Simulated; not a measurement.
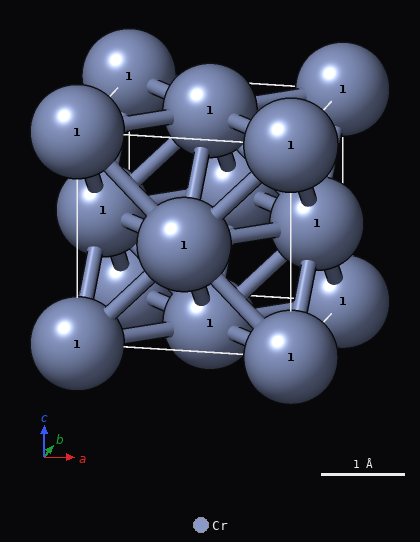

The structure as given in the input (ball-and-stick view of the cell 4 times as large as that of the calculation, set on its symmetry axes, seen slightly off an axis; atoms are numbered from 1 in the order of the input). Near neighbours in the crystal (not all of them lie inside the picture): Cr has 12 Cr at 1.89 Å.

**Cr: band-structure calculation**

- system: Cr (Fm-3m, 1 atom in the cell)
- method: DFT, PBE, PAW with the program's default frozen-core files, scalar-relativistic, spin-polarised

Its volume is 0.40 times that of the source entry. It belongs to a series of runs on one base structure; here: volume scaled by 0.4, PAW files. Figures and captions count atoms from 1; the log counts them from 0 in places.

### The program's output
```
Engine: dft, x86_64-unknown-linux-gnu
Pseudopotentials: kind: paw
Pseudopotential: Cr, paw, valence charge 14, recommended cutoff 420 eV (normal), Cr.paw
Functional definition: PBE
  parameter kappa = 0.804
  parameter beta = 0.06672455060314922
  exchange = pbe_x(kappa = kappa, mu = beta*pi^2/3)
  correlation = pbe_c(beta = beta)
Crystal: 1 atoms, lattice volume = 4.761 Å³
Basis set: ecut = 420 eV, 89 PW (Γ), exchange–correlation on 30×30×30 points (8 copies of the dense FFT grid, shifted against one another)
Bands: 12, of which v1, the nominal top of the filled ones, is band 7 counted from 1 (6 counted from 0)
Symmetry: 48 space group operations
Space group: Fm-3m (ITA 225), of the structure as read, at distance tolerance 1.7e-5 Å
Magnetic group: BNS 225.116 (UNI 1618), of the structure as read, at distance tolerance 1.7e-5 Å
k-points: 195 of 5832
Non-local potential: Cr, projectors of the file, l = 0: 3, l = 1: 2, l = 2: 3, l = 3: 1
PAW form: soft (Blöchl's): semilocal exchange-correlation on the pseudo side does not see the compensation charge
PAW one-centre angular grid: Cr, 590 points (default); XC on 64 Gauss nodes
Initial density: superposition of atomic densities (chi_scale 0.1, normalization cell)
Starting moments: Σ|m| = 2 μB on 1 of 1 site
Initial wavefunctions: pseudopotential atomic-orbital guess
Functional: x = pbe(κ = 0.804, μ = 0.2195149727645171), c = pbe(β = 0.06672455060314922)
iter 1 solved again at ethr=1.28e-3 eV; its pass at ethr=3.10e-3 eV (dr2=1.79e-1 eV) is discarded
SCF iter   1: F=—  HF=-3348.404415 eV  |F-HF|=—  |Δ(HF+E_count)|=         —  Δρ=2.57e-1 (↑2.57e-1 ↓2.40e-1)  dr2=1.80e-1  dr2_m=2.54e0  M=0.271 μB ∫|m|=0.271 μB  β_m=0.30  ethr=1.28e-3  ⟨swp⟩=1.0  Hψ=30214  notcnv=0
Mixer restart at iter 1: flushing history
preconditioner: auto → none  [metal: Δε(μ)=0.023 eV  Ē_g=42.773 eV  σ=0.100 eV  W_gap=0.06  n_scr=0 (ndim 8)  ℏωp=59.0 eV  f_vac=0.000  D(μ)=0.78/eV (n_scr^D=14)]
SCF iter   2: F=—  HF=-3354.247931 eV  |F-HF|=—  |Δ(HF+E_count)|=    5.84e0  Δρ=1.90e-1 (↑1.70e-1 ↓1.90e-1)  dr2=4.21e-2  dr2_m=1.37e0  M=0.209 μB ∫|m|=0.209 μB  β_m=0.65  ethr=1.28e-3  ⟨swp⟩=3.0  Hψ=8218  notcnv=0
SCF iter   3: F=—  HF=-3364.522714 eV  |F-HF|=—  |Δ(HF+E_count)|=    1.03e1  Δρ=6.40e-2 (↑6.40e-2 ↓4.01e-2)  dr2=2.25e-1  dr2_m=1.60e-2  M=0.026 μB ∫|m|=0.026 μB  β_m=0.57  ethr=3.01e-4  ⟨swp⟩=3.4  Hψ=11484  notcnv=0
SCF iter   4: F=—  HF=-3364.568603 eV  |F-HF|=—  |Δ(HF+E_count)|=   4.59e-2  Δρ=1.25e-2 (↑1.25e-2 ↓7.27e-3)  dr2=6.03e-3  dr2_m=8.57e-4  M=0.009 μB ∫|m|=0.009 μB  β_m=0.70  ethr=3.01e-4  ⟨swp⟩=2.5  Hψ=11436  notcnv=0  defer=37
SCF iter   5: F=—  HF=-3364.577615 eV  |F-HF|=—  |Δ(HF+E_count)|=   9.01e-3  Δρ=3.95e-3 (↑3.77e-3 ↓3.95e-3)  dr2=1.36e-3  dr2_m=1.34e-5  M=0.002 μB ∫|m|=0.002 μB  β_m=0.85  ethr=4.31e-5  ⟨swp⟩=2.0  Hψ=9995  notcnv=0  defer=127
SCF iter   6: F=—  HF=-3364.576892 eV  |F-HF|=—  |Δ(HF+E_count)|=   7.24e-4  Δρ=2.69e-4 (↑2.69e-4 ↓1.54e-4)  dr2=2.42e-6  dr2_m=5.70e-7  M=0.000 μB ∫|m|=0.000 μB  β_m=0.90  ethr=9.70e-6  ⟨swp⟩=2.7  Hψ=7378  notcnv=0  defer=125
SCF iter   7: F=—  HF=-3364.576894 eV  |F-HF|=—  |Δ(HF+E_count)|=   2.47e-6  Δρ=1.54e-4 (↑1.54e-4 ↓1.21e-4)  dr2=1.75e-6  dr2_m=4.65e-8  M=0.000 μB ∫|m|=0.000 μB  β_m=0.95  ethr=1.73e-8  ⟨swp⟩=1.9  Hψ=6013  notcnv=0  defer=125
SCF iter   8: F=—  HF=-3364.576893 eV  |F-HF|=—  |Δ(HF+E_count)|=   9.76e-7  Δρ=4.40e-5 (↑4.40e-5 ↓3.79e-5)  dr2=1.62e-7  dr2_m=8.58e-10  M=0.000 μB ∫|m|=0.000 μB  β_m=0.98  ethr=1.25e-8  ⟨swp⟩=2.3  Hψ=6348  notcnv=0  defer=125
SCF iter   9: F=—  HF=-3364.576893 eV  |F-HF|=—  |Δ(HF+E_count)|=   1.03e-7  Δρ=2.04e-6 (↑1.84e-6 ↓2.04e-6)  dr2=3.39e-10  dr2_m=8.53e-12  M=-0.000 μB ∫|m|=0.000 μB  β_m=0.99  ethr=1.16e-9  ⟨swp⟩=2.6  Hψ=6755  notcnv=0  defer=125
SCF iter  10: F=-3364.576893 eV  HF=-3364.576893 eV  |F-HF|=1.36e-12  |Δ(HF+E_count)|=  2.55e-10  Δρ=8.21e-8 (↑7.53e-8 ↓8.21e-8)  dr2=2.58e-13  dr2_m=1.23e-13  M=-0.000 μB ∫|m|=0.000 μB  ethr=2.42e-12  ⟨swp⟩=4.5  Hψ=21585  notcnv=0
SCF 1 converged in 10 iterations: F = -3364.576893 eV  dr2 = 2.58e-13
  greatest PAW one-centre occupation: 1.010 electrons in one spin orbital (limit 2), on the Cr atom at site 0 (counted from 0), in its partial waves of l = 1
```

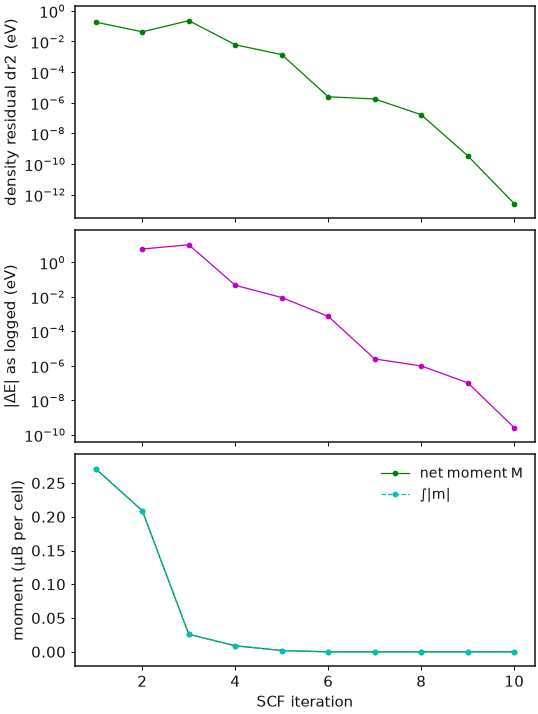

Convergence of the self-consistent field: density residual dr2, size of the energy change and magnetic moment against the SCF iteration. The residual comes down, with one marked jump up, by a factor of about 5, at step 3. The net moment goes from 0.3 to 0.0 μB per cell, and ∫|m| falls to zero.

```
WARN: the starting moments were not kept: the SCF closed with an absolute magnetisation of 1.7e-7 μB, where they sum to 2 μB in size (1 site). That is at most 0.1 of that sum. Measured as dr2_m measures the in/out step, that magnetisation stands 2.6e-14 eV from none, at or under the dr2_threshold of 1.0e-7 eV: it is no larger than a step whose dr2_m would equal this threshold. The system may hold no moment; this SCF shows only that its start led to no more than that. To try another start: raise the starting moments (crystal.atoms[].spin, magnetization.per_species, magnetization.initial_magnetization, or on a non-collinear deck that types none of these the spinor_matrix: blocks that start its atoms; where the total moment is fixed, keep their sum and leave initial_magnetization as it is; typed ones take the place of any that the run laid by itself, positive ones on a crystal's lanthanoids without a Hubbard term where scf.initial_density.shell_occupations: [] is typed) or, if the notice of its spin-set hold's release reads "site moments contracting" or "site moments show no strong build", lengthen the hold (scf.mixing.spin_hold: { on: { confirm: 4 } }). Each may lead to a state that holds a moment. A second SCF, from the converged charge density, with the starting moments and any scf.initial_density.shell_occupations laid on it anew, would have followed, and was not run: the deck does not ask for one (magnetization.retry_lost_moments is false, the default). To let it run, set magnetization.retry_lost_moments: true and run the deck again, where that key's refused combinations let it; where memory then withholds it, that run's warning says so.
NSCF: frozen V_eff on 57 k-points
SCF converged after 10 iterations
Magnetization: -0.0000 μB (7.0000 up, 7.0000 down)
Absolute magnetization: 0.0000 μB (∫|ρ↑−ρ↓|, with the PAW one-centre terms)
Spin contamination: 0.0000 ħ² per cell (⟨S²⟩ above its minimum at these occupations)
Per-site moments (μB) at R_I (Å): [(-1.0909917695674222e-7, 0.7789128445434831)]
Free energy (F): -3364.576893 eV
Harris-Foulkes:  -3364.576893 eV  (|F-HF|=1.36e-12)
Internal energy: -3364.555280 eV  (E = F + TS)
E sigma→0 (E₀):  -3364.566086 eV
Entropy (-TS):   -0.021613 eV (-21.613 meV/atom)
Fermi energy:    49.548024 eV
--- Per-component energies (eV) ---
  E_band       = 248.236127
  E_kinetic    = 390.519443
  E_local      = -371.043986  (includes V_loc(G=0)·N_el)
  E_nonlocal   = 115.205528
  E_hartree    = 294.796096
  E_xc         = -147.970074
  E_vxc        = -189.746704  (∫ρ·V_xc dr)
  E_paw        = -1223.225566  (= ΣΔE_a)
  E_vpaw       = -286.290883  (= ΣTr[D̂ρ^β])
  E_aug_tail   = 0.000520  (compensation charges beyond the density's cutoff)
  E_ewald      = -2422.837240
  E_smearing   = -0.021613  (= −TS)
  E_closure    = 0.000000  (closes the sum)
  Σ components = -3364.576893   (vs F -3364.576893, Δ=0.00e0)
--- Forces (eV/Å), atoms counted from 1 ---
  atom   1  Cr    -0.00000000     0.00000000     0.00000000
  max |Σ_I F_I| component: 1.36e-31 eV/Å
--- Stress (GPa, compression-positive) ---
     1163.411708      -0.000000       0.000000
        0.000000    1163.411708      -0.000000
       -0.000000      -0.000000    1163.411708
  P = ⅓ Tr σ = 1163.4117 GPa (11634.117 kbar)
--- Band table (eV; the first three rows and the last of 390) ---
  k-point 0 ↑: bands = ["-26.8543", "9.2184", "9.2184", "9.2184", "44.1607", "45.9370", "45.9370", "45.9370", "52.0017", "52.0017", "73.7032", "86.6427"]
  k-point 1 ↑: bands = ["-26.7640", "8.9004", "9.1812", "9.1812", "44.4230", "45.7925", "46.0803", "46.0803", "51.8835", "51.8835", "74.2273", "84.9918"]
  k-point 2 ↑: bands = ["-26.4953", "7.9985", "9.0761", "9.0761", "44.5301", "46.0726", "46.4511", "46.4511", "51.6156", "51.6156", "75.6325", "82.1654"]
  k-point 194 ↓: bands = ["-21.7887", "2.1633", "3.1339", "5.2552", "40.0715", "43.9142", "46.9331", "51.2389", "57.5276", "74.6107", "76.0192", "76.7464"]
--- Löwdin populations: 1 site ---
  site symbol       q [e]    m [muB]
     0     Cr     13.9373    -0.0000
  spilling = 0.004476 (of n_electrons = 14.000000)
```

### File populations.tsv
```
# site	symbol	l	j	q_up	q_dn
# orbitals = lowdin
# n_electrons = 14.000000
# spilling = 0.004476
0	Cr	0_3S	-	0.969021	0.969021
0	Cr	0_4S	-	0.137066	0.137066
0	Cr	1_3P	-	2.933882	2.933882
0	Cr	2_3D	-	2.928700	2.928701
```

### File rho_z.tsv
```
# z_ang	rho[e/angstrom^3]	rho_spin[e/angstrom^3]
# format = dft-planar-average/11
# lattice	0.000000000	1.335211041	1.335211041
# lattice	1.335211041	0.000000000	1.335211041
# lattice	1.335211041	1.335211041	0.000000000
# sites	1
# site	24	0.000000000	0.000000000	0.000000000
0.000000	5.178103e0	-1.504659e-7
0.125885	4.930796e0	-1.397667e-7
0.251770	4.270795e0	-1.152694e-7
0.377655	3.397485e0	-9.323303e-8
0.503540	2.531600e0	-8.588130e-8
0.629425	1.832596e0	-9.354202e-8
0.755309	1.366219e0	-1.067381e-7
0.881194	1.136584e0	-1.155281e-7
1.007079	1.136584e0	-1.155281e-7
1.132964	1.366219e0	-1.067381e-7
1.258849	1.832596e0	-9.354202e-8
1.384734	2.531600e0	-8.588130e-8
1.510619	3.397485e0	-9.323303e-8
1.636504	4.270795e0	-1.152694e-7
1.762389	4.930796e0	-1.397667e-7
```

### File v_z.tsv
```
# z_ang	v_es[eV]	v_tot_up[eV]	v_tot_dn[eV]
# format = dft-planar-average/11
# xc	pbe
# density_cutoff_ev	1680
# datasets	Cr=:simpson_from_first_knot:soft
# lattice	0.000000000	1.335211041	1.335211041
# lattice	1.335211041	0.000000000	1.335211041
# lattice	1.335211041	1.335211041	0.000000000
# sites	1
# site	24	0.000000000	0.000000000	0.000000000
0.000000	1.779627e1	-3.057635e0	-3.057636e0
0.125885	1.803219e1	-2.615079e0	-2.615079e0
0.251770	1.876605e1	-1.296590e0	-1.296590e0
0.377655	2.007696e1	8.859051e-1	8.859047e-1
0.503540	2.198678e1	3.807136e0	3.807136e0
0.629425	2.435906e1	7.151265e0	7.151264e0
0.755309	2.656706e1	1.014459e1	1.014458e1
0.881194	2.783320e1	1.187007e1	1.187007e1
1.007079	2.783320e1	1.187007e1	1.187007e1
1.132964	2.656706e1	1.014459e1	1.014458e1
1.258849	2.435906e1	7.151265e0	7.151264e0
1.384734	2.198678e1	3.807136e0	3.807136e0
1.510619	2.007696e1	8.859051e-1	8.859047e-1
1.636504	1.876605e1	-1.296590e0	-1.296590e0
1.762389	1.803219e1	-2.615079e0	-2.615079e0
```

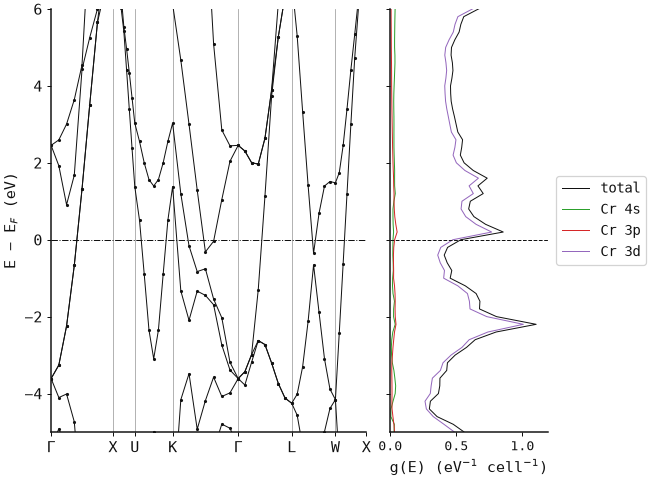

Band structure along Γ–X–U–K–Γ–L–W–X and density of states (projected on Löwdin-orthogonalised atomic shells), with energies from the Fermi level. Bands cross the Fermi level: a metal at this level of theory.

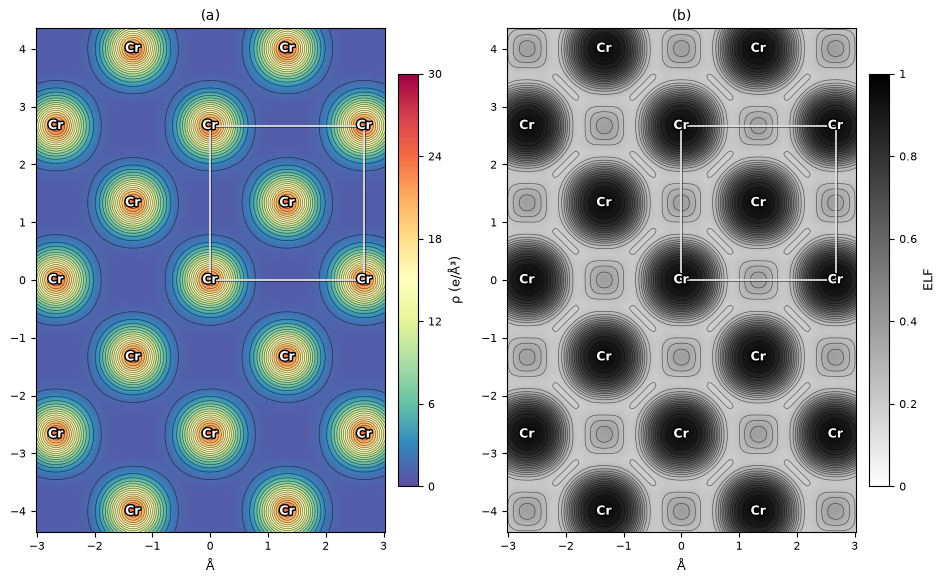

(a) valence charge density (pseudo); (b) ELF on the (100) plane of the conventional cell. The plane passes through Cr nuclei. Cr–Cr (1.89 Å): the density is about 1.2 e/Å³ at the midpoint; the ELF is about 0.20 at the midpoint; no localised pair between them. Away from the nuclei the density in this plane falls to 0.72 e/Å³ at its lowest. The strong features right at Cr lie inside the PAW spheres (semicore, d or f shells) and say nothing about bonding. In a PAW calculation such maps are meaningful between the atoms, not at the nuclei.

This output came from the following input.

### The input
```yaml
crystal:
  lattice:
    - [0.0, 1.3352110408, 1.3352110408]
    - [1.3352110408, 0.0, 1.3352110408]
    - [1.3352110408, 1.3352110408, 0.0]
  atoms:
    - { symbol: Cr, position: [0.0, 0.0, 0.0], spin: 2.0 }
magnetization:
  spin_polarized: true
kpoints:
  mp_grid: { grid: [18, 18, 18] }
  band_path:
    path:
      - [0.0, 0.0, 0.0]
      - [0.5, 0.0, 0.5]
      - [0.625, 0.25, 0.625]
      - [0.375, 0.375, 0.75]
      - [0.0, 0.0, 0.0]
      - [0.5, 0.5, 0.5]
      - [0.5, 0.25, 0.75]
      - [0.5, 0.0, 0.5]
    npoints: 8
scf:
  occupations: { method: fermi_dirac, width: 0.1 }
hamiltonian:
  xc: pbe
  pseudopotentials: { kind: paw }
output:
  forces: true
  stress: true
  eigenvalues: true
  populations: true
  dos: { projected: true, de: 0.2, e_range: [-14, 8] }
  write_density: true
  write_potential: true
  elf: true
  volumetric_format: npy
```

Command:
```bash
dft run input.yaml --threads 1 --pin off --max-ram 3072MiB --backend cpu --events-out ev --progress --plain --runs-dir out
```

### Key numbers

- outcome: converged
- space group (tolerance 0.01 Å): Fm-3m (225)
- electrons treated: 14
- free energy: −3364.5769 eV
- Fermi energy: 49.548 eV
- net moment of the cell: 0.00 μB
- integrated absolute moment: 0.00 μB
- pressure: 1163.41 GPa
- electronic character: metal
- largest force (length of the vector): under 0.001 eV/Å
- hardware: 1 thread of Intel Xeon (Granite Rapids), 176 GiB of memory available, shared host
- wall time: 5.2 s
- peak memory: 0.34 GiB

The program warns: some starting moments were not kept. The cell is under a pressure of 1163 GPa at this level, so it is not at its equilibrium volume.
